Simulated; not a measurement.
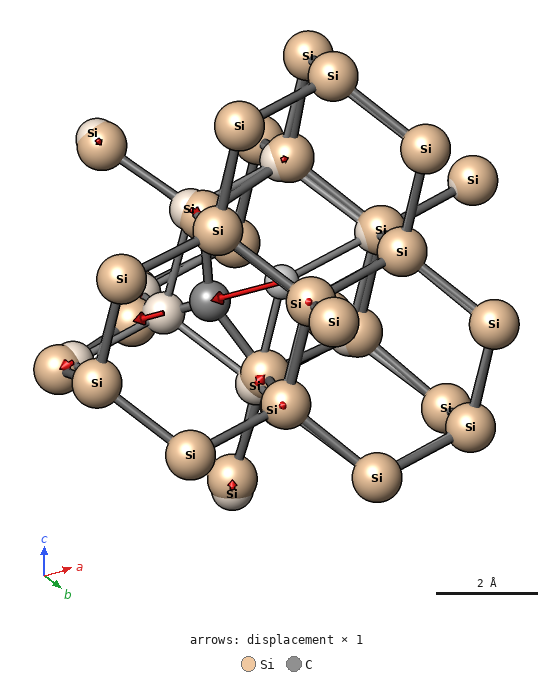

This is a relaxation of a defect cell of composition Si64C (cell charge +2). The starting structure is drawn faded, the final one solid; red arrows show the displacements, at their true length.

A ball-and-stick model of the atoms within 5.8 Å of the atom that moves most (axes of the cell of the calculation (origin shifted)), seen from a free direction.

Theory: DFT, PBEsol, PAW, plane waves. Settings: plane-wave cutoff 420 eV; k-point mesh 1 × 1 × 1; mesh shifted by (0.25, 0.25, 0.25); collinear spin; atoms relaxed in a fixed cell; force threshold 0.03 eV/Å; at most 80 steps.

Which element moves most?

Carbon: up to 1.66 Å, against 0.72 Å for silicon.

What happened in the run?

The atom that moves furthest is the C atom (1.66 Å along −a). Largest moves by element: C 1.66 Å, Si 0.72 Å. The cell doesn't change. Near-neighbour distances that change, for instance: C–Si 2.334 → 3.700 Å, C–Si 2.351 → 3.691 Å, C–Si 2.713 → 1.782 Å, Si–Si 2.329 → 2.920 Å. New near contacts form, among them: C–Si (2.71 → 1.78 Å). Bond angles that change, for instance: Si–Si–C 178.7° → 123.5°, Si–Si–C 178.5° → 123.5°, Si–C–Si 109.6° → 144.6°. After 15 geometry steps the energy has fallen by 2.679 eV per cell of the calculation. Largest force component: 1.1 eV/Å at the start, 0.026 eV/Å at the end. The program noted that the starting moments weren't kept. The run may lie on a higher electronic state than the lowest, so the end point isn't shown to be the ground-state structure. Cost: 14 s on 1 × NVIDIA GB200 with 8 threads of Arm Neoverse-V2, peak memory 1.8 GiB.

Limits of the set-up: the cell is charged, on a uniform background, and energies carry no finite-size correction.
